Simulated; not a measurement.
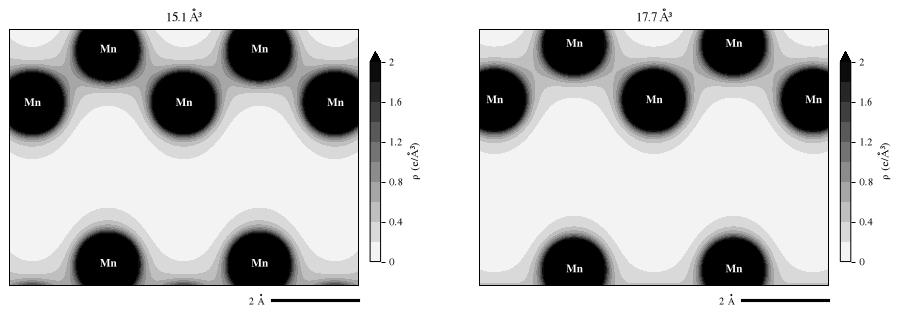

Mn. The valence charge density (pseudo) of cells scaled evenly to different volumes (given per atom above each panel), on the (101̄) plane of each (indices in the axes of the cell below), at one length scale and on one colour scale.

A generated structure, not necessarily the stable one; spin-polarised.

Computed with DFT, BLYP, plane waves (420 eV) with PAW, scalar-relativistic.

Core electrons are frozen (PAW), and the valence fields are smoothed inside the atomic spheres.

The largest cell:

```
Mn
1.0
     0.00000    2.60411    2.60411
     2.60411    0.00000    2.60411
     2.60411    2.60411    0.00000
Mn
2
Cartesian
  0.6510 0.6510 0.6510
  4.5572 4.5572 4.5572
```

| volume (Å³/atom) | Mn–Mn contact in the plane (Å) | ρ at its midpoint (e/Å³) | largest moment (μB) | 
| --- | --- | --- | --- |
| 15.14 | 2.142 | 0.734 | 1.30 | 
| 15.77 | 2.172 | ? | ? | 
| 17.66 | 2.255 | 0.585 | 2.11 | 

Estimate the missing row, and compare with the calculation.

Answer. Over the known rows ln ρ falls by 2.01 per Å of Mn–Mn distance (the line through the two), which gives 0.691 e/Å³ at 2.172 Å; the calculation gives 0.692 e/Å³. For the largest moment, a straight line in volume between the neighbouring rows gives 1.50 μB; the calculation gives 1.53.

Cost: 3 timed runs behind this (inputs of 2 atoms) took 10 to 71 s of wall time each, on 2 threads (processor not recorded). The program was a development build.
